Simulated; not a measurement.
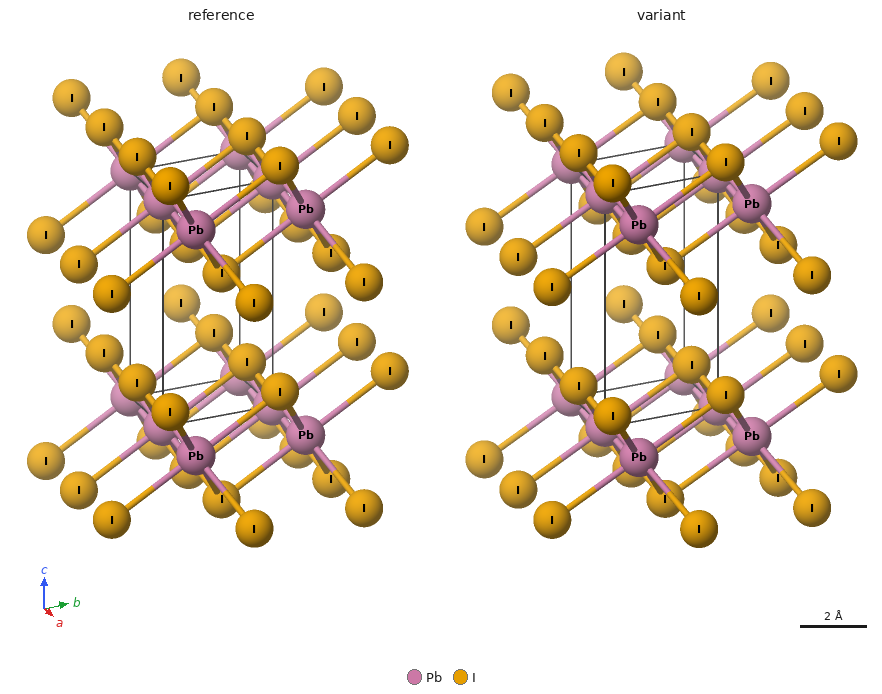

Left: solid PbI2 (built on the 1T (CdI2) bulk type). Right: the same structure after one change, at the same scale. Style: ball-and-stick. Shown: the cell of the calculation, repeated 2 × 1 × 1 with one cell outlined, slightly off an axis.

Level of theory: DFT, HSE06, plane waves, PAW. (plane-wave cutoff 420 eV; k-point mesh 6 × 6 × 4; occupations fixed; no spin polarisation)

Which change leads from the left to the right?

All lengths are scaled by +3.0 % (volume +9.3 %) and the I atoms are displaced by 0.11 Å relative to the cell. No relaxation follows.

And its effect?

Some distances before and after: I–Pb 3.237 → 3.270 Å. The space group stays P-3m1 (No. 164). It lowers the energy by 9.4 meV per atom. The pressure goes from 0.7 to −0.3 GPa. The principal stresses (compression positive) are −0.1 GPa along c and −0.4 GPa across it. The largest forces, 0.073 eV/Å, act on 2 I atoms of the calculation's cell. The forces point along the displacements, not back (cosine 1.00).

Limits of the set-up: without a dispersion correction the spacing of layers or molecules that only dispersion holds together is unreliable.

Run times: of two timed runs behind this (HSE06 single point; inputs of 3 atoms), the shorter took 1.7 min of wall time and the longer 2.2 min, on 4 threads of Arm Neoverse V2. Launch command: `dft run input.yaml --threads 4 --pin off --max-ram 4608MiB --backend cpu --events-out ev --progress --plain --runs-dir out`. The hosts were shared, so the times are rough. The program was a development build.
